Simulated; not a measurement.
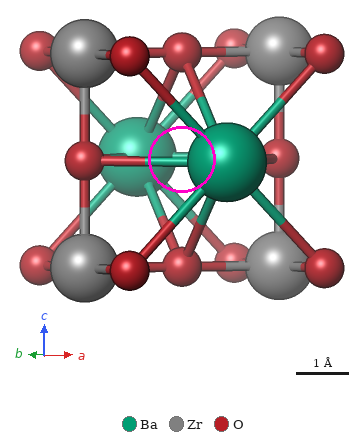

Perfect BaZrO3. A ball-and-stick model of the atoms within 3.8 Å of one point, seen from a free direction.

The calculation used DFT, PBEsol, PAW, plane waves. (plane-wave cutoff 420 eV; k-point mesh 1 × 1 × 1; mesh shifted by (0.25, 0.25, 0.25); collinear spin) Fermi-Dirac smearing of 0.01 eV. The axes drawn are those of the host's conventional cell.

An extra lithium atom is put between the host's atoms (an interstitial) at the ringed place, in charge state 0. The supercell has 40 sites, and the atoms are relaxed at the host's cell.

**How do the neighbours respond?**

The Li atom starts with 2 Ba at 2.09 Å, 4 O at 2.09 Å around its place and ends with 4 O at 1.97 to 1.99 Å. Of the host's atoms, a barium atom moves furthest from its site, by 0.35 Å. The cell's net moment is 1.00 μB.

The relaxed defect, seen from the same direction:

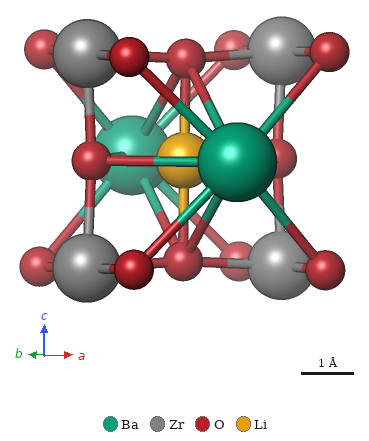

Limits of the set-up: the periodic images lie only 8.4 Å apart, so the values are limited by the cell's size.

Run time: the PBEsol relaxation behind this (41 atoms in its input) took 57 s (wall time) on 8 threads of AMD EPYC 7R43. Command: `dft run in.yaml --threads 8 --pin off --max-ram 13300MiB --runs-dir r --events-out ev --progress --plain`. The machine was shared with other jobs. The program was a development build.
